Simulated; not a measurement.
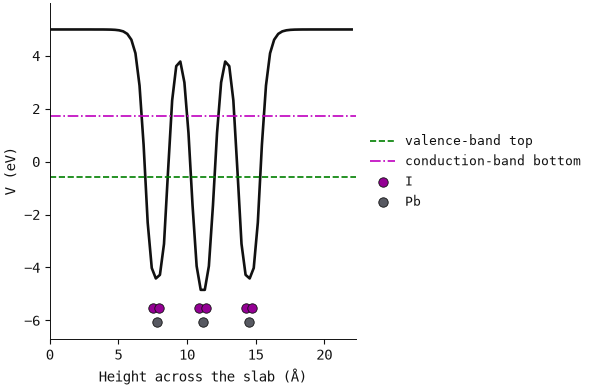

Plane-averaged electrostatic potential energy of an electron across the slab; circles at the bottom mark the heights of the atoms.

System: a (011) slab cut from PbI2 (P-3m1), ended by PbI₂ planes, 9 atoms in the cell.

Computed with an electronic-structure code: DFT PBE+D3(BJ), scalar-relativistic, plane waves, PAW, no spin polarisation, 6×4×1 k mesh, Gaussian smearing of 0.05 eV.

> What are the ionisation potential and the electron affinity of the slab?

From the vacuum level at the right face the ionisation potential is 5.59 eV and the electron affinity 3.26 eV; the left face gives the same. The slab's gap, their difference before rounding, is 2.33 eV. The two vacuum levels agree, so the slab has no net dipole along its normal.

> How thick are slab and vacuum?

The outermost atoms are 7.2 Å apart, which leaves 15.0 Å of vacuum in a cell 22.3 Å high.

Spin-orbit coupling is left out, which matters for Pb and I.

Run time: the PBE+D3(BJ) single point behind this (9 atoms in its input) needed 8.5 min (wall time) on 2 threads of Arm Neoverse V1, with a peak memory of 2.9 GiB. The host was shared, and the program was a development build.
